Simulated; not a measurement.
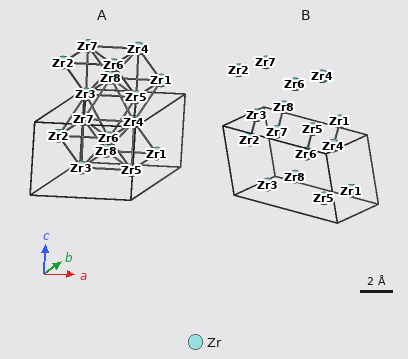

Two geometries of solid Zr (built on the O_12 type) (coarse preliminary run), drawn at one scale. One is the start of a relaxation, the other its converged end. The picture is a ball-and-stick view of the cell of the calculation, repeated 1 × 1 × 2 with one cell outlined, seen slightly off an axis.

Theory: DFT PBE, scalar-relativistic, plane waves, PAW. Settings: plane-wave cutoff 420 eV; k-point mesh 4 × 4 × 4; occupations gaussian; smearing width 0.1 eV; no spin polarisation; cell and atoms relaxed; force threshold 0.04 eV/Å; at most 70 steps.

> Which geometry has the lower energy?

Structure A is the relaxed one. Case: O type (C2/m, No. 12). After 16 accepted moves (19 points after the start) the energy has fallen by 47.657 eV per cell of the calculation. Largest force component: 48 eV/Å at the start, 0.00047 eV/Å at the end. Pressure: 76.40 GPa at the start and −0.05 GPa at the end. The line search rejected the trial step at point 13 of the run, counted from 0. At 2 points the geometry stayed and the basis and grid were re-selected for the new cell (energy shift of 0.103 eV per cell of the calculation at most each time). The largest moves relative to the cell, 1.01 Å, are those of Zr3 and Zr4. Zr4 goes along [−1 −1 −1]. Cell: a = b 6.880 → 6.483 Å (−5.8 %), c 5.232 → 5.157 Å (−1.4 %), α 111.2° → 90.1°, β 111.2° → 90.1°, γ 70.5° → 60.0°. Volume −10.3 %. Some distances before and after: Zr1–Zr4 1.689 → 3.184 Å, Zr5–Zr6 1.698 → 3.184 Å, Zr5–Zr8 4.239 → 3.243 Å, Zr3–Zr6 4.140 → 3.187 Å. New near contacts form: Zr1–Zr3 (4.07 → 3.24 Å), Zr2–Zr4 (4.07 → 3.24 Å), Zr3–Zr6 (4.14 → 3.19 Å), Zr3–Zr7 (4.14 → 3.19 Å). Among the angles between lasting bonds that change: Zr3–Zr5–Zr6 89.7° → 120.5°, Zr1–Zr4–Zr6 89.7° → 59.5°, Zr4–Zr1–Zr5 90.5° → 120.5°. The space group, which depends on the tolerance, stays C2/m (No. 12).

Run time: the PBE cell relaxation behind this (8 atoms in its input) took 47 s (wall time) on 4 threads (processor not recorded). The program was a development build.
